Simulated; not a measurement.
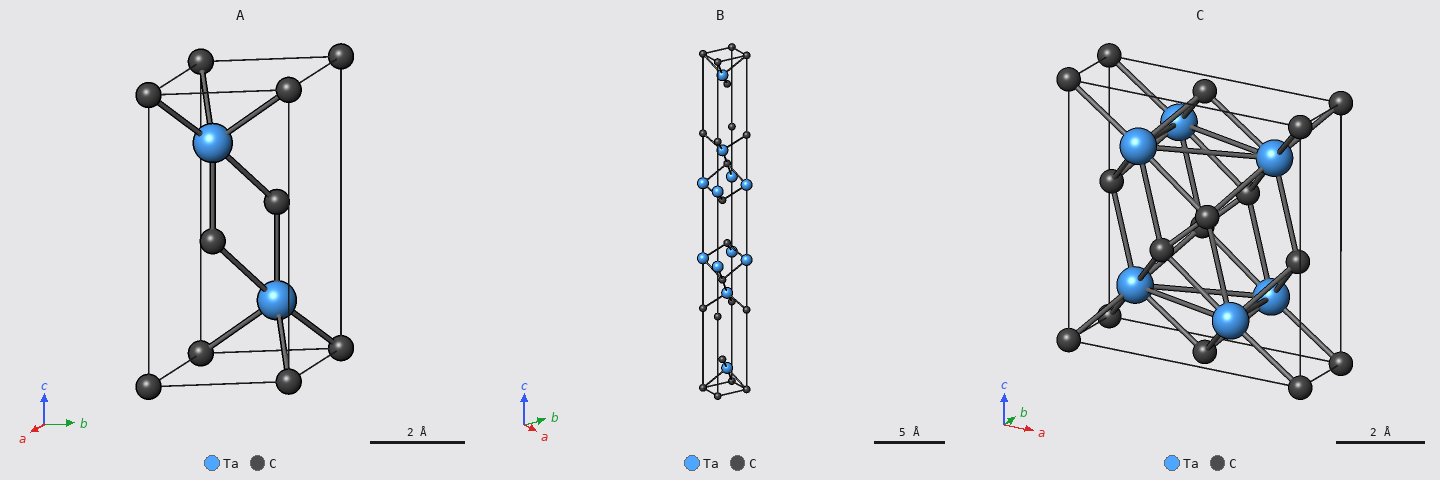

Three structures of Ta₂C₃, each relaxed to rest (conventional cells in solid outline, small ones repeated, each panel with its own scale). Method: DFT PBE, scalar-relativistic, plane waves, PAW, without spin polarisation.

What are the structures shown?

Answer. A: 5 atoms a cell on a primitive hexagonal lattice, P-3m1; B: 15 atoms a cell on a rhombohedral (trigonal R) lattice, R-3m; C: 10 atoms a cell on a base-centred monoclinic lattice, C2/m.

Which of these is lowest in energy, and how far above it do the others lie?

Answer. C, then A (+320 meV/atom) and B (+760 meV/atom), energies at zero smearing.

Collect the results in a table.

Answer.
| panel | structure | E − E(lowest) (meV/atom) | volume (Å³/atom) | gap (eV) |
| --- | --- | --- | --- | --- |
| C | C2/m | 0 | 10.8 | metal |
| A | P-3m1 | 320 | 10.2 | metal |
| B | R-3m | 760 | 14.7 | metal |

Some of these may be structure types tried for this composition rather than known phases, and the most stable form need not be among them. Gaps are taken on the k-mesh, the band path or extra points of each run.

Run times: 3 timed runs behind this (PBE cell relaxation; inputs of 5 atoms) took 22 s to 3.1 min of wall time each, on one thread of Arm Neoverse V1 or Intel Xeon 6975P-C (Granite Rapids). The hosts were shared, so the times are rough. The program was a development build.
